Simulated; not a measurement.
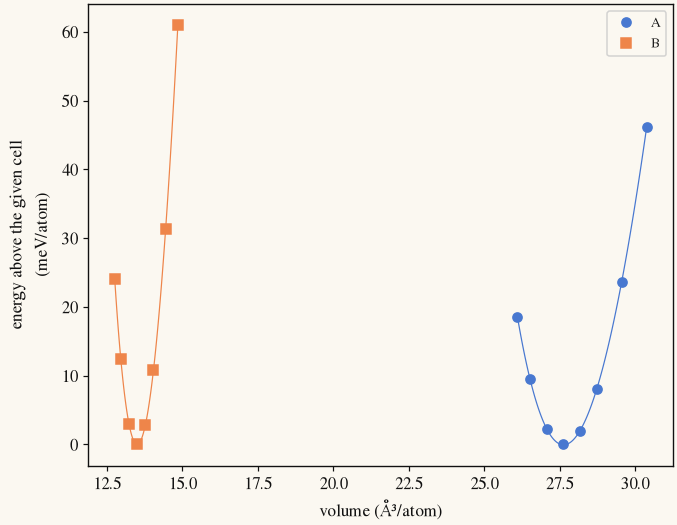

The figure compares two calculations of the energy against volume, each curve from its own zero. The first is for LuTe, space group Fm-3m (No. 225) (cell built by us, not taken from a database).

The cell holds 2 atoms.

Computed with an electronic-structure code: plane-wave density functional theory, PAW datasets, Gaussian smearing 0.05 eV: equation of state, the given cell scaled in volume with shape and atoms relaxed at each volume (as far as symmetry leaves them free); third-order Birch-Murnaghan fit. Level: PBE, no spin polarisation.

PAW set soft_2; wave cutoff 420 eV; k mesh 10×10×10.

In the second, Te is replaced by N on all its sites, which gives LuN in the same structure. The second calculation uses k mesh 12×12×12.

Question: Which of A and B is the second calculation, and what did the change do?

Answer: B. The equilibrium volume falls from 27.63 to 13.50 Å³/atom (−51 %) and the bulk modulus rises from 63.7 to 170.7 GPa (+168 %).

V0 and the bulk modulus come from third-order Birch–Murnaghan fits.

Time and hardware: 16 of the runs behind this (PBE single point; inputs of 2 atoms) took 0.78 to 8 s of wall time each (median 1.2 s), on 2 threads of Intel Xeon 6975P-C (Granite Rapids). The hosts were shared, and the program was a development build.
